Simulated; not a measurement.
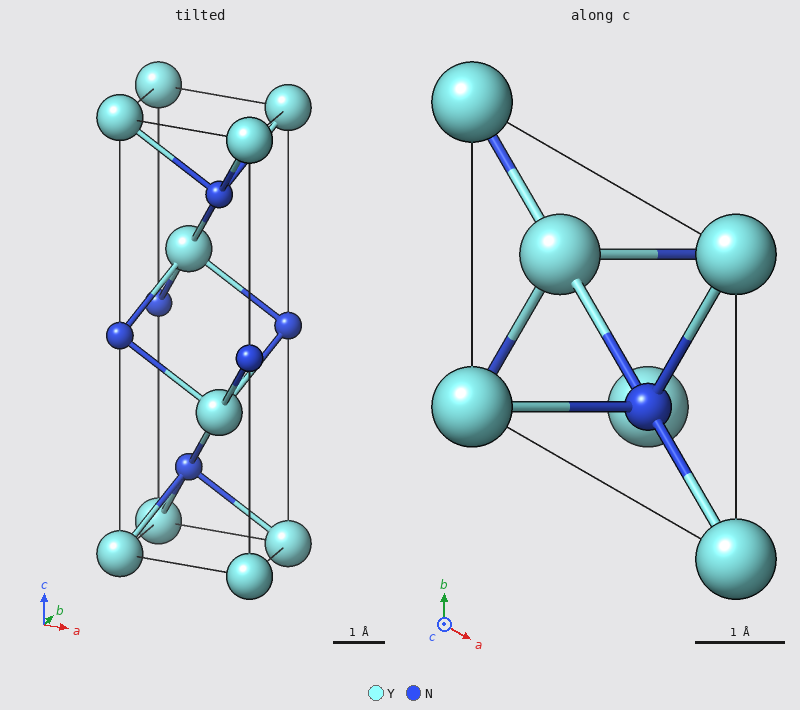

The image is a ball-and-stick drawing of a crystal, viewed slightly off an axis and along the c axis. One conventional unit cell is framed, with atoms on its boundary repeated.

YN, space group R-3m (No. 166), a = 3.462 Å, b = 3.462 Å, c = 8.722 Å, α = 90.00°, β = 90.00°, γ = 120.00°. Provenance: a structure type filled with these elements by a generator (whether the compound takes this form wasn't checked). The cell was then strained or its atoms displaced on purpose. The program was used for an electronic-structure calculation on it.

This one geometry was computed with an electronic-structure code (DFT, plane waves, PAW) at three levels of theory: PBE, HSE06 and r2SCAN. It was relaxed with r2SCAN and then strained.

Question: Which level gives the highest pressure at this volume, and what does that say about its equilibrium volume?

Answer: Highest: PBE (-3.4 GPa), which points to the largest equilibrium volume. Lowest, with the smallest volume: HSE06 (-5.9 GPa). Levels within 0.5 GPa of each other can't be told apart.

Question: How does the band gap change with the level of theory?

Answer: PBE: a gap of 0.20 eV, indirect; r2SCAN: a gap of 0.58 eV, indirect; HSE06: a gap of 1.09 eV, indirect.

Question: Collect the results in a table.

Answer:
| level | cutoff (eV) | k-mesh of the run's cell | gap (eV) | pressure (GPa) |
| --- | --- | --- | --- | --- |
| PBE | 420 | 10×10×10 | 0.20 | -3.4 |
| HSE06 | 420 | 6×6×6 | 1.09 | -5.9 |
| r2SCAN | 500 | 10×10×10 | 0.58 | -4.6 |

Gaps are taken on the k-mesh or band path of each run.

Wall time of the runs with 2 atoms in the input: PBE single point, 1.6 s; r2SCAN single point, 3.9 s; HSE06 single point, 35 s. They ran on 4 threads of Arm Neoverse N1. Launch command: `dft run input.yaml --threads 4 --pin off --max-ram 3686MiB --backend cpu --events-out ev --progress --plain --runs-dir out`. Each time covers all that its run computed. The hosts were shared, and the program was a development build.
